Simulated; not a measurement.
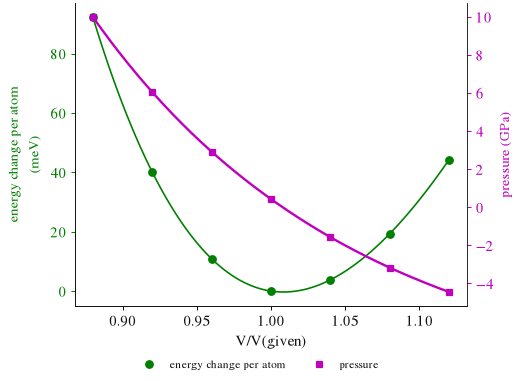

The plot gives the computed energy change per atom and pressure against V/V(given) for Sn, space group P6/mmm (No. 191).

The given structure:
```
Sn
1.0
     5.31020    0.00000    0.00000
    -2.65510    4.59877    0.00000
     0.00000    0.00000    3.23494
Sn
3
Direct
  0.00000 0.00000 0.00000
  0.33333 0.66667 0.50000
  0.66667 0.33333 0.50000
```

Method: plane-wave DFT, scalar-relativistic PAW made under PBE with cores redone for the functional, no dispersion; the given relaxed cell is scaled uniformly, energy at zero smearing counts from the unscaled cell, pressure at the given Fermi-Dirac smearing is positive in compression. Level: PBEsol, no spin polarisation.

wave cutoff 420 eV; smearing width 0.1 eV; k mesh 8×8×11.

V(given) is 26.33 Å³/atom.

Q: Give the fitted equation-of-state parameters.

A: A third-order Birch–Murnaghan fit gives V0 = 26.55 Å³/atom, B0 = 53.5 GPa and B′ = 4.6.

Q: How does the pressure vary with V/V(given)?

A: It falls from 9.99 GPa at V/V(given) 0.88 to −4.45 GPa at 1.12, and changes sign near 1.01.

Timing: 7 timed runs behind this (PBEsol equation of state; inputs of 3 atoms) needed 3.8 to 5.1 s of wall time each (median 4.3 s), on 2 threads of Arm Neoverse V1. The hosts were shared, and the program was a development build.
